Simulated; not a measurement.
```
CELL_PARAMETERS angstrom
7.39800 0.00000 0.00000
-3.69900 6.40686 0.00000
0.00000 0.00000 11.00000
ATOMIC_POSITIONS crystal
C 0.99800 0.01561 0.08347
C 0.21764 0.12530 0.08386
C 0.99685 0.34750 0.08288
C 0.21757 0.45467 0.09103
C 0.99676 0.68294 0.08283
C 0.21688 0.79631 0.09109
C 0.32822 0.01286 0.08848
C 0.55546 0.12648 0.08850
C 0.32840 0.34847 0.08807
C 0.55528 0.46191 0.08808
C 0.32367 0.67865 0.11766
C 0.55998 0.79680 0.11774
C 0.66680 0.02127 0.09116
C 0.88690 0.12801 0.08287
C 0.66603 0.34950 0.08385
C 0.88568 0.45945 0.08344
C 0.66611 0.67894 0.09108
C 0.88681 0.79249 0.08291
N 0.44178 0.74450 0.23385
H 0.44171 0.61752 0.26988
```

Method: DFT r2SCAN-D3(BJ), scalar-relativistic, plane waves, PAW.

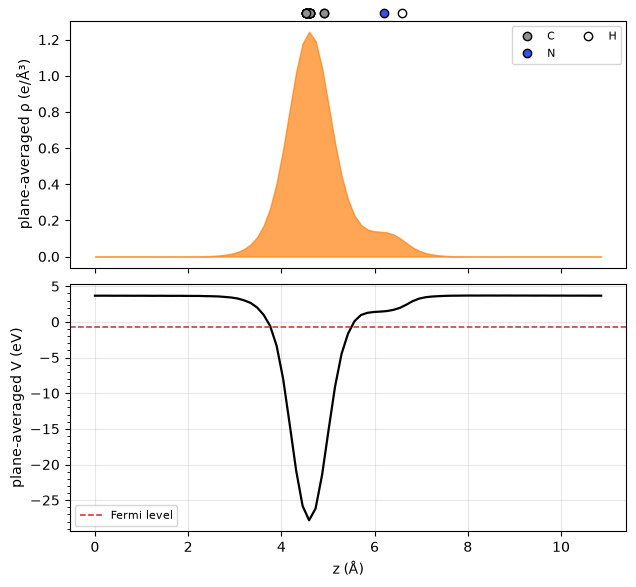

HC$_{18}$N (slab). Plane average of the electrostatic potential (local pseudopotential plus Hartree) felt by an electron and of the valence pseudo-density across the slab. Circles mark the heights of the atoms.

How far above the Fermi level of the calculation is the vacuum level?

4.3 eV.

What are the slab's thickness and the vacuum gap?

The outermost nuclei are 2.1 Å apart, in 2 atomic planes; the rest of the cell's height, 8.9 Å, is vacuum.

Run time: the r2SCAN-D3(BJ) relaxation behind this (20 atoms in its input) needed 3.5 min on 2 threads of Intel Xeon Platinum 8488C (Sapphire Rapids), with a peak memory of 1.8 GiB. The command was `dft run input.yaml --threads 2 --pin off --max-ram 5120MiB --backend cpu --events-out ev --progress --plain --runs-dir out`. The host was shared, so the time is rough. The program was a development build.
